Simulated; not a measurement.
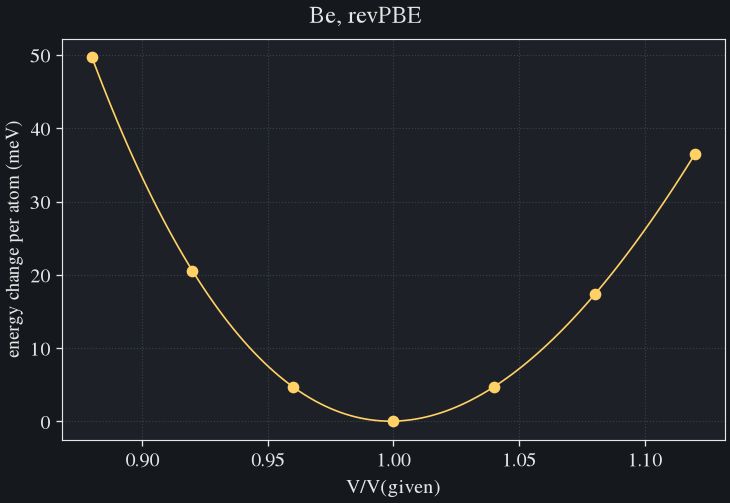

The picture above shows the energy change per atom against V/V(given) for Be, space group Fm-3m (No. 225).

Starting cell:
```
Be
1.0
     0.00000    1.59142    1.59142
     1.59142    0.00000    1.59142
     1.59142    1.59142    0.00000
Be
1
Direct
  0.00000 0.00000 0.00000
```

Calculation: plane-wave DFT, scalar-relativistic PAW made under PBE with cores redone for the functional, no dispersion; the given relaxed cell is scaled uniformly, energy at zero smearing counts from the unscaled cell, pressure at the given Fermi-Dirac smearing is positive in compression. Level: revPBE, no spin polarisation.

```
       setting     value
   wave cutoff    420 eV
smearing width    0.1 eV
        k mesh  19×19×19
```

V(given) is 8.06 Å³/atom.

From this curve and the settings, what does the calculation give for the pressure at the same points?

The pressure falls from 18.27 GPa at V/V(given) 0.88 to −10.76 GPa at 1.12, and changes sign near 1.00.

```json
{"V/V(given)": "0.88", "pressure (GPa)": "18.27"}
{"V/V(given)": "0.92", "pressure (GPa)": "11.06"}
{"V/V(given)": "0.96", "pressure (GPa)": "5.03"}
{"V/V(given)": "1.00", "pressure (GPa)": "-0.02"}
{"V/V(given)": "1.04", "pressure (GPa)": "-4.26"}
{"V/V(given)": "1.08", "pressure (GPa)": "-7.80"}
{"V/V(given)": "1.12", "pressure (GPa)": "-10.76"}
```

Time and hardware: 7 timed runs behind this (revPBE equation of state) took 0.45 to 0.59 s of wall time each (median 0.51 s), on 2 threads (processor not recorded). The program was a development build.
